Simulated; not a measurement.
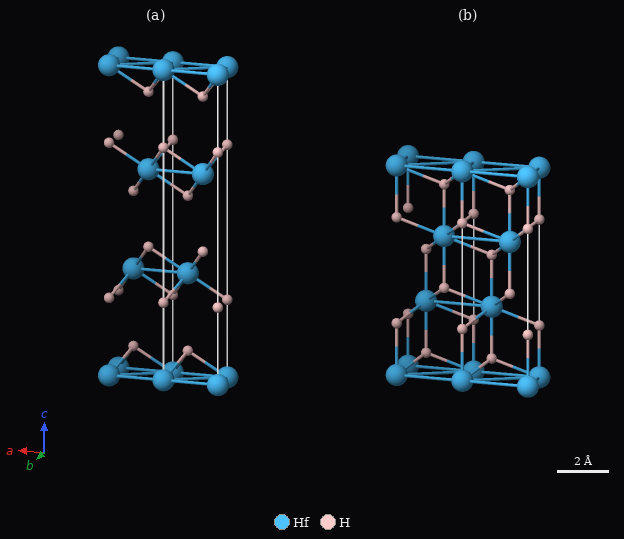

The structure of solid HfH2 (built on the cadmium chloride_166 type) (coarse preliminary run) before (left) and after (right) a relaxation, at one scale.

The picture is a ball-and-stick view of the conventional cell (3 times the calculation's cell), repeated 2 × 1 × 1 with one cell outlined, seen from a free direction. Lengths and directions refer to the drawn axes.

Case: cadmium chloride type (R-3m, No. 166).

All numbers below come from DFT PBE, scalar-relativistic, plane waves, PAW. Set-up: plane-wave cutoff 420 eV; k-point mesh 6 × 6 × 6; occupations gaussian; smearing width 0.1 eV; no spin polarisation; cell and atoms relaxed; force threshold 0.04 eV/Å; at most 70 steps.

> Describe what moved and what it gained.

Over 11 accepted moves (14 points after the start) the energy falls by 702 meV per atom. The largest force component goes from 1.4 to 0.027 eV/Å. Pressure: 46.50 GPa at the start and 0.15 GPa at the end. The line search rejected the trial step at point 10 of the run, counted from 0. The SCF was repeated twice at an unchanged geometry on a basis and grid sized afresh for the cell, which shifted the energy by 11.9 meV per atom at most. The largest moves relative to the cell, 0.022 Å, are those of H atoms. Hf stays in place. Cell: a = b 2.738 → 3.302 Å (+20.6 %), c 12.406 → 8.381 Å (−32.4 %). Volume −1.8 %. Some distances before and after: Hf–Hf 4.427 → 3.382 Å, H–Hf 3.101 → 2.073 Å, Hf–Hf 2.738 → 3.302 Å, H–Hf 1.889 → 2.038 Å. New near contacts form: H–Hf (3.10 → 2.07 Å). Bond angles that change, for instance: Hf–H–Hf 92.9° → 108.2°. The space group stays R-3m (No. 166).

Limits of the set-up: without a dispersion correction the spacing of layers or molecules that only dispersion holds together is unreliable.

The PBE cell relaxation behind this (3 atoms in its input) took 20 s on one thread of Arm Neoverse V2, with a peak memory of 0.3 GiB. The command was `dft run input.yaml --threads 1 --pin off --max-ram 2560MiB --backend cpu --events-out ev --progress --plain --runs-dir out`. The host was shared, so the time is rough. The program was a development build.
